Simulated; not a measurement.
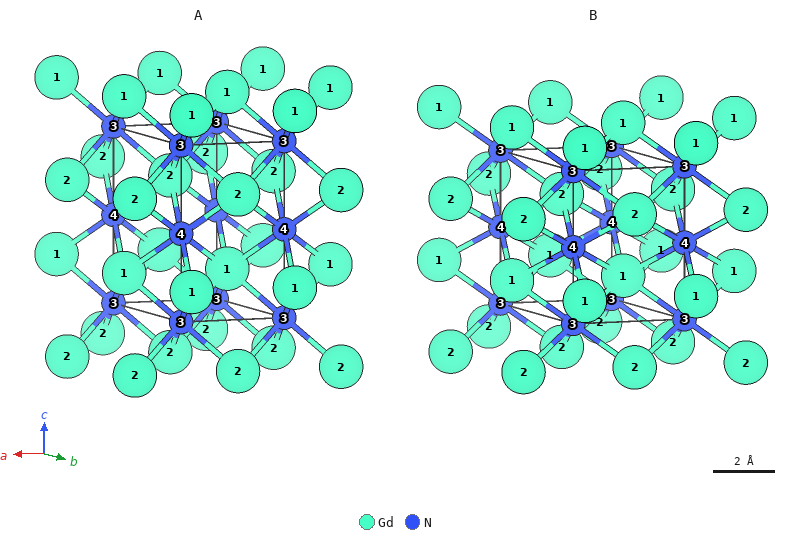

Two geometries of crystalline GdN (built on the antiNiAs type), drawn at one scale. One is the start of a relaxation, the other its converged end. The picture is a ball-and-stick view of the cell of the calculation, seen from a free direction.

Theory: DFT PBE, scalar-relativistic, plane waves, PAW. Settings: plane-wave cutoff 420 eV; k-point mesh 10 × 10 × 8; occupations gaussian; smearing width 0.05 eV; collinear spin; cell and atoms relaxed; force threshold 0.01 eV/Å; at most 60 steps.

Which geometry has the lower energy?

Structure A is the relaxed one. The energy falls by 1.283 eV per cell of the calculation in 7 accepted moves (9 points after the start). All forces vanish by symmetry, so only the cell relaxes. Pressure: −0.30 GPa at the start and 0.02 GPa at the end. At 2 points the geometry stayed and the basis and grid were re-selected for the new cell (energy shift of 41.3 meV per cell of the calculation at most each time). No atom moves by more than 0.005 Å relative to the cell. The volume changes by −0.5 %, with a = b 3.704 → 3.437 Å (−7.2 %), c 5.163 → 5.965 Å (+15.5 %). Among the contacts that change: Gd1–Gd1 3.704 → 3.437 Å, Gd1–Gd2 3.352 → 3.582 Å, Gd1–N3 2.498 → 2.482 Å. Bond angles that change, for instance: N3–Gd1–N4 62.2° → 73.8°, N3–Gd1–N3 95.7° → 87.6°, Gd1–N3–Gd1 95.7° → 87.6°. The space group stays P6_3/mmc (No. 194). Cost: 120 s on 2 threads of Arm Neoverse V2 (shared host), peak memory 0.52 GiB.
